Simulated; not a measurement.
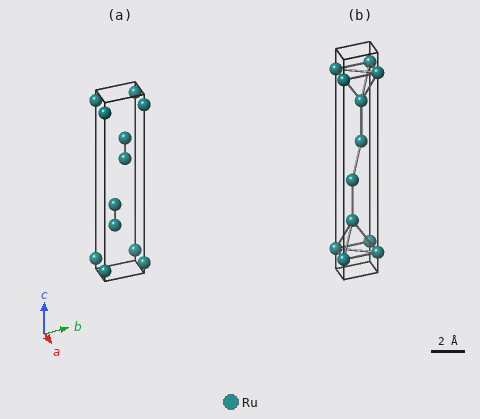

The structure of a crystal of Ru (built on the O_166 type) (coarse preliminary run) before (left) and after (right) a relaxation, at one scale.

A ball-and-stick model of the conventional cell (3 times the calculation's cell), seen slightly off an axis. Lengths and directions refer to the drawn axes.

Case: O type (R-3m, No. 166).

Level of theory: DFT PBE, scalar-relativistic, plane waves, PAW. (plane-wave cutoff 420 eV; k-point mesh 6 × 6 × 6; occupations gaussian; smearing width 0.1 eV; no spin polarisation; cell and atoms relaxed; force threshold 0.04 eV/Å; at most 70 steps)

> What changed between the two?

After 12 accepted moves (15 points after the start) the energy has fallen by 24208 meV per atom. Largest force component: 250 eV/Å at the start, 0.0015 eV/Å at the end. Pressure: 561.13 GPa at the start and 0.08 GPa at the end. The line search rejected the trial step at point 10 of the run, counted from 0. The SCF was repeated twice at an unchanged geometry on a basis and grid sized afresh for the cell, which shifted the energy by 22.5 meV per atom at most. The largest moves relative to the cell, 0.47 Å, are those of Ru atoms. The drawn cell changes as follows: a = b 3.120 → 2.710 Å (−13.1 %), c 11.206 → 13.799 Å (+23.1 %); the volume changes by −7.1 %. Near-neighbour distances that change, for instance: Ru–Ru 1.293 → 2.535 Å, Ru–Ru 3.035 → 2.590 Å, Ru–Ru 3.120 → 2.710 Å. The space group stays R-3m (No. 166). The run took about 13 core-seconds on a shared host.
